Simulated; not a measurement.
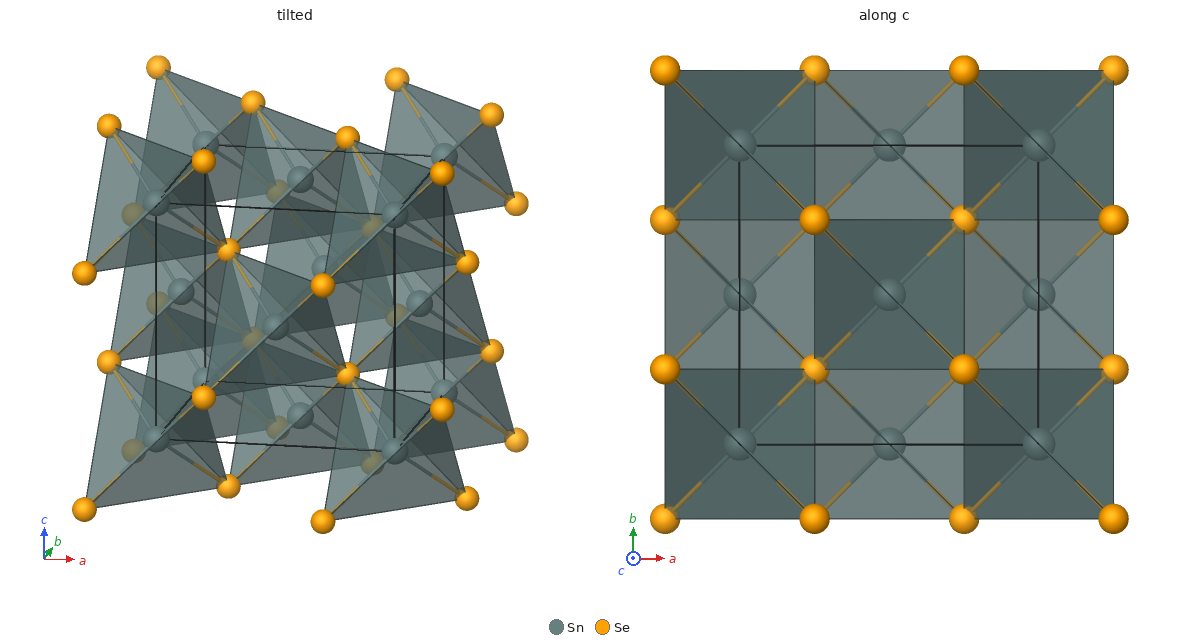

An orthographic polyhedral view of the structure, slightly off an axis and along the c axis. The edges of the conventional unit cell are marked. Some neighbours outside the box are added.

SnSe, zinc blende (sphalerite type), space group F-43m (No. 216), a = 6.783 Å, b = 6.783 Å, c = 6.783 Å, α = 90.00°, β = 90.00°, γ = 90.00°. The structure comes from a structure type filled with these elements by a generator (whether the compound takes this form wasn't checked). The cell was then strained or its atoms displaced on purpose. It was run through an electronic-structure code as a DFT input.

This one geometry was computed with an electronic-structure code (DFT, plane waves, PAW) at three levels of theory: PBE, HSE06 and r2SCAN. It was relaxed with r2SCAN and then strained.

How does the band gap change with the level of theory?

Answer. PBE: a gap of 0.06 eV, indirect; r2SCAN: a gap of 0.13 eV, indirect; HSE06: a gap of 0.40 eV, indirect.

Collect the results in a table.

Answer.
| level | cutoff (eV) | k-mesh of the run's cell | gap (eV) | pressure (GPa) |
| --- | --- | --- | --- | --- |
| PBE | 420 | 6×6×6 | 0.06 | 0.0 |
| HSE06 | 420 | 4×4×4 | 0.40 | -0.7 |
| r2SCAN | 500 | 6×6×6 | 0.13 | -0.8 |

Gaps are taken on the k-mesh, the band path or extra points of each run.

Wall-clock times with 2 atoms in the input: PBE single point, 1.6 s; r2SCAN single point, 3.2 s; HSE06 single point, 30 s. They ran on 4 threads (processor not recorded). Launch command: `dft run input.yaml --threads 4 --pin off --max-ram 3686MiB --backend cpu --events-out ev --progress --plain --runs-dir out`. Each time covers all that its run computed. The program was a development build.
